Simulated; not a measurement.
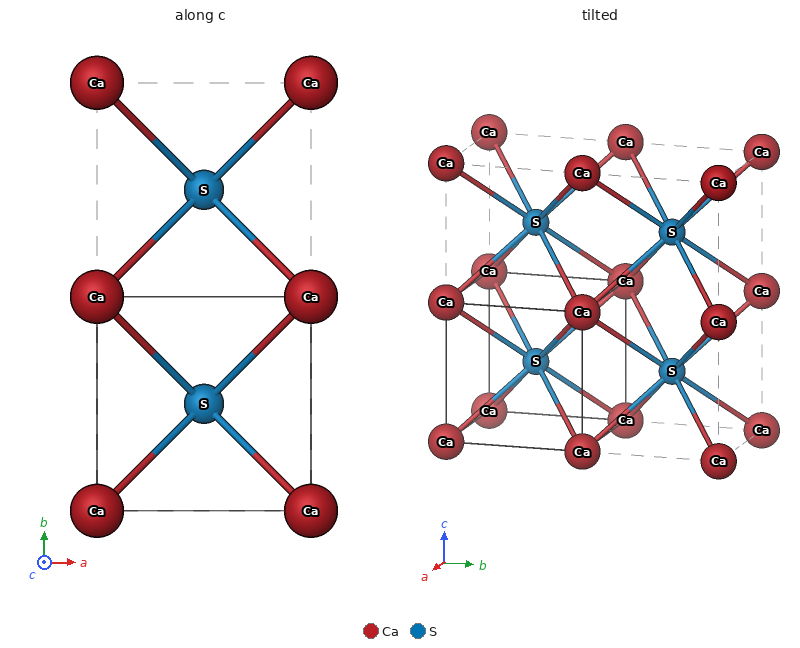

Drawn in the ball-and-stick manner and seen along the c axis and slightly off an axis. A block of 1×2×2 cells is shown, with one simulation cell in solid outline.

This input was run:
```yaml
crystal:
  lattice:
    - [3.4768654201, 0.0, 0.0]
    - [0.0, 3.4768654201, 0.0]
    - [0.0, 0.0, 3.4768654201]
  atoms:
    - { symbol: Ca, position: [0.0, 0.0, 0.0] }
    - { symbol: S, position: [0.5, 0.5, 0.5] }
kpoints:
  mp_grid: { grid: [6, 6, 6] }
hamiltonian:
  xc: r2scan
scf:
  occupations: { method: fixed }
gw:
  n_empty_bands: 230
  ecut_chi: 180
  qp_bands: [v2, c2]
  qp_kpoints: band_edges
  screening: { model: contour_deformation }
```

Electronic-structure method: G0W0 on r2SCAN, plane waves, PAW. Parameters: wavefunction cutoff 500 eV, k-points on a 6×6×6 grid, no spin polarisation.

### Predict the gap.

A semiconductor with a GW gap of 3.02 eV on the k-mesh; by the Kohn–Sham levels that the GW step starts from, with a gap of 1.78 eV, direct.

Provenance: a structure type filled with these elements by a generator (whether the compound takes this form wasn't checked). Earlier steps of the study may have refined or changed the cell and positions. It was the input of a calculation with the program.

Timing: the run behind this (2 atoms in its input) took 8.2 s of wall time on one NVIDIA H100 GPU, with 2 threads of AMD EPYC 7R13 (Zen 3). The host was shared, so the time is rough. The program was a development build.
